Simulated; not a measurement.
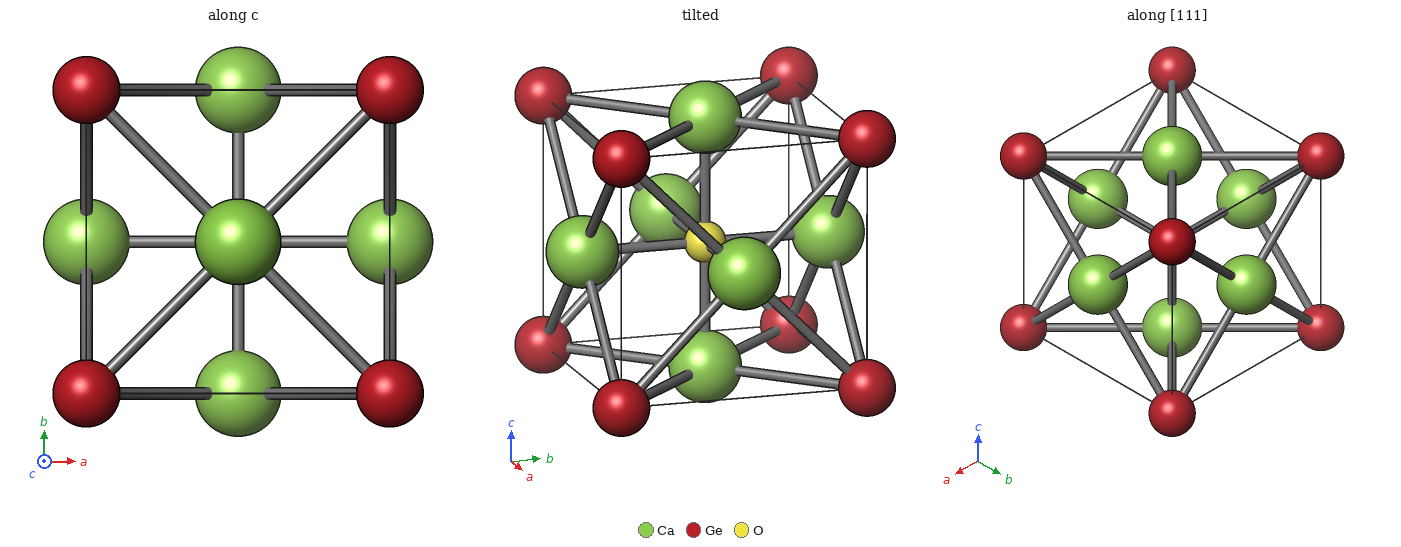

The figure gives a ball-and-stick picture of the atoms, viewed along the c axis, slightly off an axis and along [111]. Thin lines show the conventional unit cell, with boundary atoms drawn in all their periodic places.

Cell parameters: a = 4.728 Å, b = 4.728 Å, c = 4.728 Å, α = 90.00°, β = 90.00°, γ = 90.00°.

Q: Work out the formula from the picture.

A: Ca3GeO. The cell holds 3 Ca, 1 Ge, 1 O, counting shared atoms by their share.

Q: Space group?

A: Pm-3m (No. 221), with Ca on 3c, Ge on 1a and O on 1b.

Q: Identify the structure type.

A: Cubic antiperovskite.

Q: What lies around O?

A: Each O has six Ca in an octahedral arrangement at about 2.4 Å.

Q: Does the bonding give isolated units, chains, sheets or a framework?

A: The bonds build a three-dimensional framework.

The structure comes from a structure type known for this compound. Earlier steps of the study may have refined or changed the cell and positions. A calculation with the program used it as input.

Run time: the PBE single point behind this (5 atoms in its input) took 1.7 s of wall time on 8 threads of Arm Neoverse V1, with a peak memory of 0.42 GiB. The host was shared with other jobs. The program was a development build.
